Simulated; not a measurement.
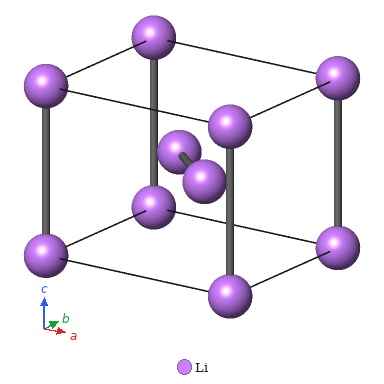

System: Li, space group P6/mmm (No. 191). The picture shows the conventional cell.

Structure:
```cif
data_structure
_symmetry_space_group_name_H-M 'P 1'
_symmetry_Int_Tables_number 1
_cell_length_a 4.8284
_cell_length_b 4.8284
_cell_length_c 2.8183
_cell_angle_alpha 90.000
_cell_angle_beta 90.000
_cell_angle_gamma 120.000
_cell_volume 56.90
loop_
_atom_site_label
_atom_site_type_symbol
_atom_site_fract_x
_atom_site_fract_y
_atom_site_fract_z
_atom_site_occupancy
Li1 Li 0.00000 0.00000 0.00000 1
Li2 Li 0.33333 0.66667 0.50000 1
Li3 Li 0.66667 0.33333 0.50000 1
```

Calculation: plane-wave DFT, scalar-relativistic PAW made under PBE with cores redone for the functional, no dispersion; the given relaxed cell is scaled uniformly, energy at zero smearing counts from the unscaled cell, pressure at the given Fermi-Dirac smearing is positive in compression. Level: LDA, no spin polarisation.

| setting | value |
| --- | --- |
| wave cutoff | 420 eV |
| smearing width | 0.1 eV |
| k mesh | 9×9×13 |

V(given) is 18.97 Å³/atom.

What does the calculation give for the energy change per atom and pressure against V/V(given)? The V/V(given) takes the values 0.88, 0.92, 0.96, 1.00, 1.04, 1.08, 1.12.

A third-order Birch–Murnaghan fit gives V0 = 19.00 Å³/atom, B0 = 14.9 GPa and B′ = 3.4. The energy change per atom is 15.70 meV at V/V(given) 0.88 and 10.42 meV at 1.12; the lowest computed point is at V/V(given) 1.00 (0.00 meV), and no other minimum shows. The pressure falls from 2.41 GPa at V/V(given) 0.88 to −1.36 GPa at 1.12, and changes sign near 1.00.

```
V/V(given)  energy change per atom (meV)  pressure (GPa)
      0.88                         15.70            2.41
      0.92                          6.64            1.48
      0.96                          1.63            0.70
      1.00                          0.00            0.04
      1.04                          1.21           -0.51
      1.08                          4.81           -0.97
      1.12                         10.42           -1.36
```

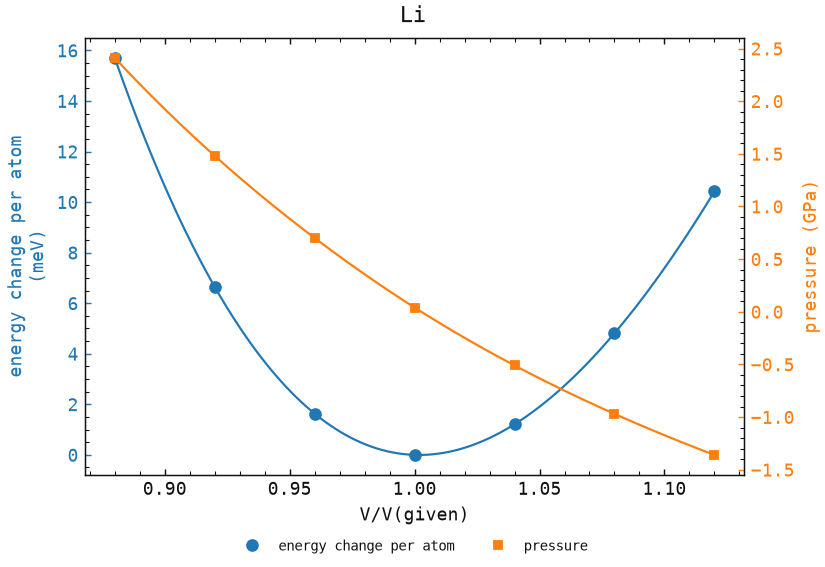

Timing: 7 timed runs behind this (inputs of 3 atoms) took 0.96 to 1.5 s of wall time each (median 1.1 s), on 2 threads of Arm Neoverse V2. Launch command: `dft run input.yaml --threads 2 --pin off --max-ram 5120MiB --backend cpu --events-out ev --progress --plain --runs-dir out`. The hosts were shared, so the times are rough. The program was a development build.
